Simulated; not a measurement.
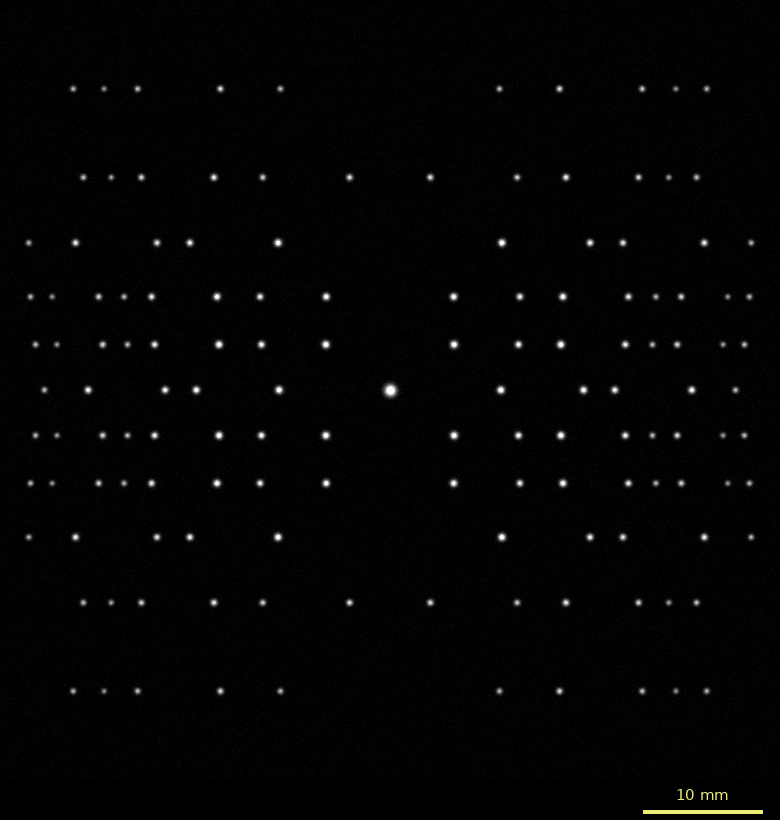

Simulated X-ray rotation photograph: Mo Kα radiation (λ = 0.7107 Å), cylindrical film of radius 28.65 mm unrolled, rotation axis vertical and normal to the beam, kinematic intensities without Lorentz or polarisation factors, the film spanning ±63° about the beam; spots down to d = 0.67 Å.

**Measure the layer lines and find the identity period along the axis.**

The first layer line lies 3.8 mm from the equator, so tan ν = 0.134, sin ν = 0.133 and the period is λ/sin ν = 5.35 Å. Further lines follow at 7.9, 12.4, 18.0, 25.4 mm.

The crystal is In, space group Pm-3m (No. 221), a = 3.090 Å. Structure: the end point of a relaxation with DFT PBE, scalar-relativistic, plane waves, PAW; the starting structure was generated, so it need not be a known form of this composition.

**About which axis was it rotated?**

About [111] (or an equivalent direction), whose length in the conventional cell is 5.352 Å.

The PBE cell relaxation behind this took 37 s of wall time on one thread (processor not recorded). The program was a development build.
